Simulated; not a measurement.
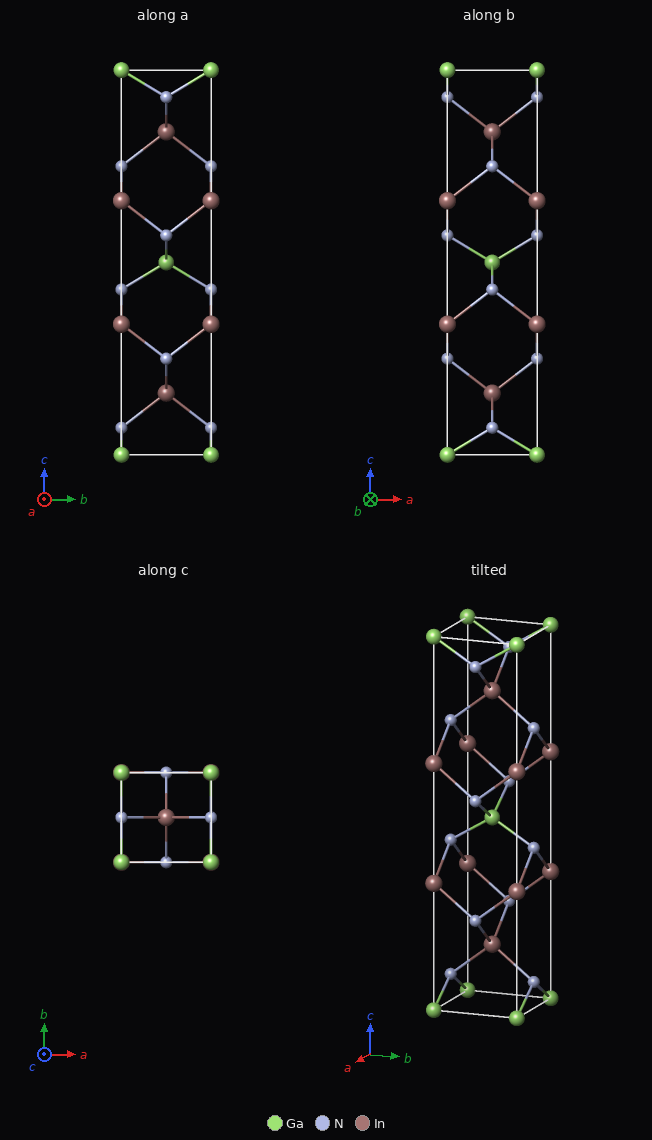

Drawn in the ball-and-stick manner and seen along the a axis, along the b axis, along the c axis and slightly off an axis. The conventional unit cell is outlined; an atom on or near a face, edge or corner is repeated at each equivalent position.

Lattice parameters: a = 3.4019 Å, b = 3.4019 Å, c = 14.6053 Å, α = 90.000°, β = 90.000°, γ = 90.000°.

Q: Write the structure as a CIF in P1 with every atom of the cell, with free fractional coordinates to two decimals.

A:
```cif
data_structure
_symmetry_space_group_name_H-M 'P 1'
_symmetry_Int_Tables_number 1
_cell_length_a 3.4019
_cell_length_b 3.4019
_cell_length_c 14.6053
_cell_angle_alpha 90.000
_cell_angle_beta 90.000
_cell_angle_gamma 90.000
_cell_volume 169.02
loop_
_atom_site_label
_atom_site_type_symbol
_atom_site_fract_x
_atom_site_fract_y
_atom_site_fract_z
_atom_site_occupancy
Ga1 Ga 0.00 0.00 0.00 1
N1 N 0.50 0.00 0.43 1
In1 In 0.00 0.00 0.34 1
N2 N 0.00 0.50 0.25 1
In2 In 0.50 0.50 0.16 1
N3 N 0.50 0.00 0.07 1
Ga2 Ga 0.50 0.50 0.50 1
N4 N 0.00 0.50 0.93 1
In3 In 0.50 0.50 0.84 1
N5 N 0.50 0.00 0.75 1
In4 In 0.00 0.00 0.66 1
N6 N 0.00 0.50 0.57 1
```

Its origin is a structure type filled with these elements by a generator (whether the compound takes this form wasn't checked). Earlier steps of the study may have refined or changed the cell and positions. The program was used for an electronic-structure calculation on it.

The r2SCAN single point behind this (6 atoms in its input) took 18 s (wall time) on 4 threads of Arm Neoverse V2, with a peak memory of 0.67 GiB. Launch command: `dft run input.yaml --threads 4 --pin off --max-ram 6451MiB --backend cpu --events-out ev --progress --plain --runs-dir out`. The host was shared with other jobs. The program was a development build.
